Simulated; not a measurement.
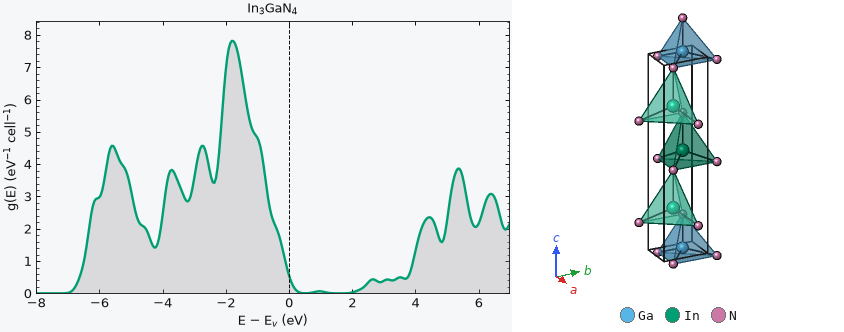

Density of states of In3GaN4, space group P3m1 (No. 156), 8 atoms in the cell, beside the structure. Method: DFT, HSE06, plane waves, PAW, no spin polarisation, 6×6×2 k mesh. Energies are counted from the top of the valence band. The curve is built from the levels of the k mesh with Gaussians 0.4 eV wide, which also blur the band edges.

There is a gap; over the k points computed it is 0.96 eV (direct among those points). The upper group of valence states starts about 6.6 eV under the valence-band top, with a gap beneath it; it holds about 24 electrons a cell. Within the window shown, the tallest peak of the filled states lies 1.8 eV under the valence-band top, at about 7.8 states per eV and cell.

Timing: the HSE06 single point behind this (8 atoms in its input) took 1.9 min on 4 threads of Intel Xeon Platinum 8175M (Skylake/Cascade Lake). The host was shared, so the time is rough. The program was a development build.
